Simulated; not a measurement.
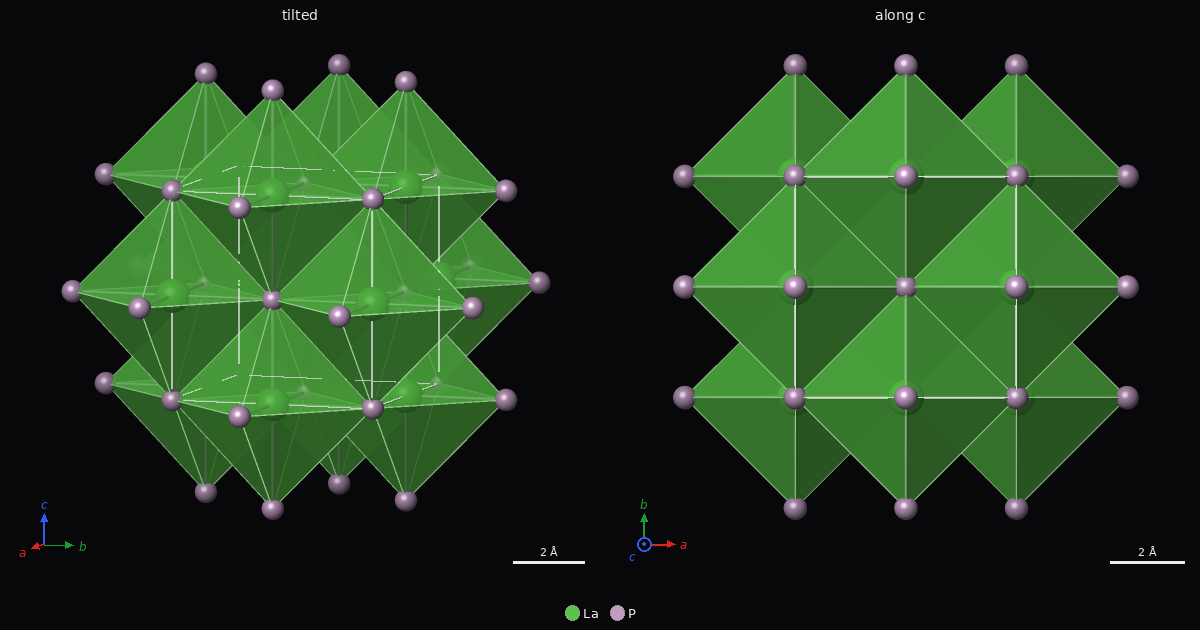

Crystal structure, polyhedral style, seen slightly off an axis and along the c axis. The outline marks the conventional unit cell. A few atoms beyond the faces are included.

What structure is drawn here?

Formula: LaP. It takes space group Fm-3m (No. 225) on a face-centred cubic lattice. The arrangement is known as rock salt (NaCl type). Atoms per cell: 8 (4 La, 4 P). The polyhedra are LaP6 octahedra; they share corners and edges. The coordination shell of La holds six P in an octahedral arrangement at about 3.0 Å. About every P there are six La in an octahedral arrangement at about 3.0 Å. The bonds build a three-dimensional framework.

The cell started as a structure type known for this compound. The cell was then strained or its atoms displaced on purpose. The program was used for an electronic-structure calculation on it.

A run of the PBE single point with spin-orbit coupling behind this (2 atoms in its input) needed 9.1 s (wall time) on 4 threads of AMD EPYC (Zen 3), with a peak memory of 0.61 GiB. The host was shared, so the time is rough. The program was a development build.
